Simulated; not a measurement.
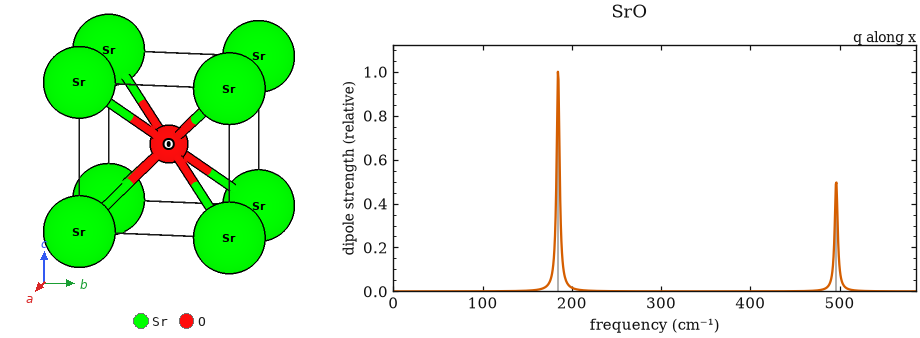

How it was computed, with an electronic-structure code: optical phonons of an insulator on the approach to the zone centre along x, y and z with the field of polar modes, imaginary frequencies are negative; plane waves with PAW datasets. Level: r2SCAN with D3(BJ), no spin polarisation.

```tsv
setting	value
wave cutoff	500 eV
k mesh	8×8×8
occupations	fixed
pressure	6.1 GPa
```

Starting cell:
```yaml
crystal:
  lattice:
    - [3.03550, 0.00000, 0.00000]
    - [0.00000, 3.03550, 0.00000]
    - [0.00000, 0.00000, 3.03550]
  atoms:
    - { symbol: Sr, position: [0.00000, 0.00000, 0.00000] }
    - { symbol: O, position: [0.50000, 0.50000, 0.50000] }
```

Caption: Polar optical modes, transverse and longitudinal, approaching the zone centre along x for SrO, space group Pm-3m (No. 221) (cell built by us, not taken from a database). Lines are broadened by Lorentzians of 4 cm⁻¹ full width; the spectrum is scaled to its strongest line. The conventional cell is drawn beside the plot.

The transverse (TO, twofold) lines lie at 184.6 and the longitudinal (LO) ones at 496.2 cm⁻¹, the same along x, y and z by the cubic symmetry.

Caveats: dispersion damping borrowed.

Input of the run:
```
crystal:
  lattice:
    - [3.0355, 0.0, 0.0]
    - [0.0, 3.0355, 0.0]
    - [0.0, 0.0, 3.0355]
  atoms:
    - { symbol: Sr, position: [0.0, 0.0, 0.0] }
    - { symbol: O, position: [0.5, 0.5, 0.5] }
basis:
  ecutwfc: 500
kpoints:
  mp_grid: { grid: [8, 8, 8] }
hamiltonian:
  xc: r2scan
  dispersion: d3bj
scf:
  occupations: { method: fixed }
output:
  eigenvalues: true
phonons:
  method: dfpt
  dielectric: true
  rigid_motions: translations
  eigenvectors: true
```

Launched with:
```bash
dft run input.yaml --threads 1 --pin off --max-ram 2560MiB --backend cpu --events-out ev --progress --plain --runs-dir out
```

Cost: the r2SCAN+D3(BJ) phonon run behind this took 97 s on one thread of AMD EPYC 7R43 (Zen 3), with a peak memory of 1.8 GiB. The host was shared with other jobs. The program was a development build.
